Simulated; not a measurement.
System: Yb (space group Pm-3m).

Computed with an electronic-structure code: plane-wave DFT, scalar-relativistic PAW made under PBE with cores redone for the functional, no dispersion; the given relaxed cell is scaled uniformly, energy at zero smearing counts from the unscaled cell, pressure at the given Fermi-Dirac smearing is positive in compression. All runs: no spin polarisation.

```tsv
setting	value
wave cutoff	420 eV
smearing width	0.1 eV
k mesh	11×11×11
```

V(given) differs: LDA 30.64 Å³/atom, PBEsol 34.32 Å³/atom.

Describe the result: the energy change per atom against V/V(given), with one curve for each functional. The cases: LDA; PBEsol.

The fitted equilibrium volumes, smallest first, are LDA 30.20, PBEsol 33.79 Å³/atom. The fitted bulk moduli, smallest first, are PBEsol 14.1, LDA 19.9 GPa.

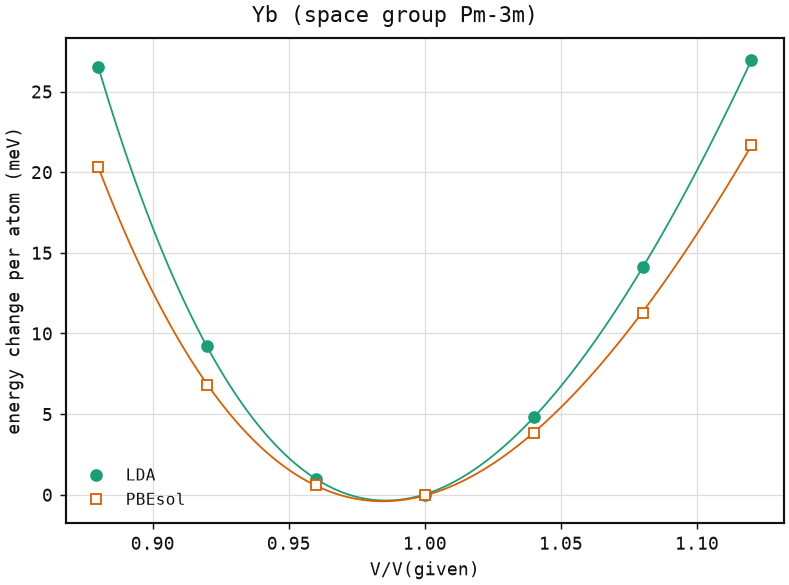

Time and hardware: 14 timed runs behind this took 0.74 to 2.1 s of wall time each (median 1.1 s), on 2 threads of Intel Xeon Platinum 8488C (Sapphire Rapids), where recorded. Some hosts were shared, so the times are rough. The program was a development build.
